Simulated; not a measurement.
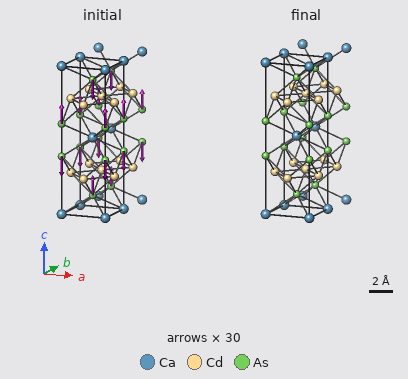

The structure of a crystal of CaCd2As2 (built on the BaCu2S2-139 type type) before (left) and after (right) a relaxation, at one scale. The purple arrows give the displacements (the part carried along by the change of the cell is left out), 30 times their true length.

Style: ball-and-stick. Shown: the conventional cell (2 times the calculation's cell), repeated 1 × 2 × 1 with one cell outlined, slightly off an axis. Lengths and directions refer to the drawn axes.

These are results of DFT, r2SCAN+rVV10, plane waves, PAW, not measurements. Settings: plane-wave cutoff 500 eV; k-point mesh 8 × 8 × 8; occupations fermi dirac; smearing width 0.03 eV; no spin polarisation; cell and atoms relaxed; force threshold 0.01 eV/Å; at most 120 steps.

> Summarise the run.

After 3 accepted moves (4 points after the start) the energy has fallen by 5.5 meV per atom. The largest force component goes from 0.18 to 0.0017 eV/Å. The pressure goes from 0.94 to 0.00 GPa. The SCF was repeated once at an unchanged geometry on a basis and grid sized afresh for the cell, which shifted the energy by 0.2 meV per atom at most. The largest moves relative to the cell, 0.061 Å, are those of As atoms. Cd and Ca stay in place. The drawn cell changes as follows: a = b 4.158 → 4.163 Å (+0.1 %), c 13.307 → 13.622 Å (+2.4 %); the volume changes by +2.6 %. Some distances before and after: As–Ca 3.284 → 3.331 Å, As–Cd 2.792 → 2.783 Å. The space group stays I4/mmm (No. 139).

Cost: the r2SCAN+rVV10 relaxation behind this (5 atoms in its input) took 2.1 min of wall time on 2 threads of Arm Neoverse V1, with a peak memory of 0.93 GiB. The command was `dft run input.yaml --threads 2 --pin off --max-ram 2211MiB --backend cpu --events-out ev --progress --plain --runs-dir out`. The host was shared with other jobs. The program was a development build.
